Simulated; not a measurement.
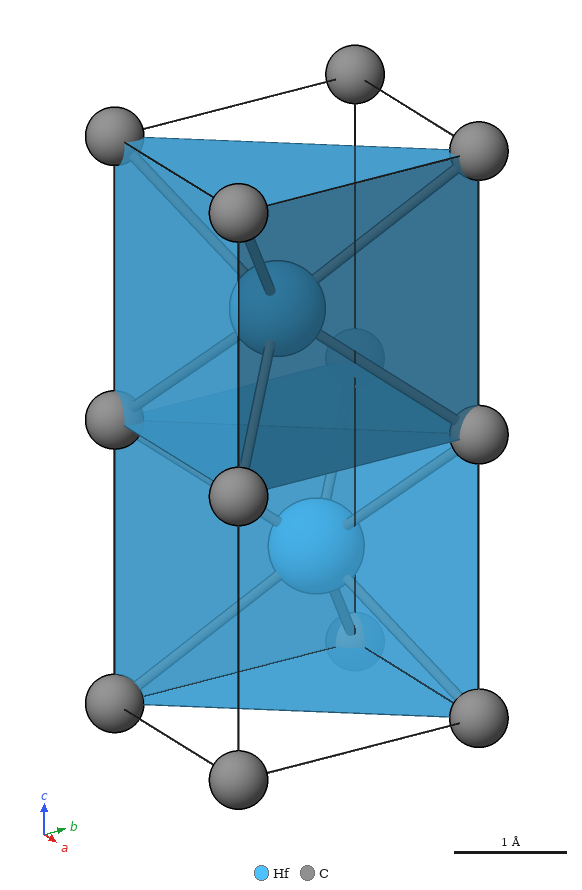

Drawn in the polyhedral manner and seen slightly off an axis. The outline marks the conventional unit cell.

HfC, anti-NiAs type, space group P6_3/mmc (No. 194), a = 3.330 Å, b = 3.330 Å, c = 5.227 Å, α = 90.00°, β = 90.00°, γ = 120.00°. Its origin is a structure type filled with these elements by a generator (whether the compound takes this form wasn't checked). Earlier steps of the study, as a rule a relaxation of our own, may have changed the cell and positions, so they can lie some per cent off the listed ones. It went into a calculation with the program.

This one geometry was computed with an electronic-structure code (DFT, plane waves, PAW) at four levels of theory: PBE with spin-orbit coupling, LDA, r2SCAN and PBEsol.

Which level gives the highest pressure at this volume, and what does that say about its equilibrium volume?

Answer. Highest: PBE with spin-orbit coupling (-0.5 GPa), which points to the largest equilibrium volume. Lowest, with the smallest volume: LDA (-12.0 GPa). Levels within 0.5 GPa of each other can't be told apart.

How does the band gap change with the level of theory?

Answer. All levels give a metal.

Collect the results in a table.

Answer.
| level | cutoff (eV) | k-mesh of the run's cell | gap (eV) | pressure (GPa) |
| --- | --- | --- | --- | --- |
| PBE with spin-orbit coupling | 420 | 12×12×8 | metal | -0.5 |
| LDA | 420 | 12×12×8 | metal | -12.0 |
| r2SCAN | 500 | 12×12×8 | metal | -2.0 |
| PBEsol | 420 | 12×12×8 | metal | -6.7 |

Gaps are taken on the k-mesh or band path of each run.

Wall time of the runs with 4 atoms in the input: LDA single point, 4.9 s; PBEsol single point, 5.2 s; r2SCAN single point, 12 s; PBE single point with spin-orbit coupling, 45 s. They ran on 2 threads of Arm Neoverse V2. Launch command: `dft run input.yaml --threads 2 --pin off --max-ram 2662MiB --backend cpu --events-out ev --progress --plain --runs-dir out`. This isn't a like-for-like benchmark. The hosts were shared with other jobs. The program was a development build.
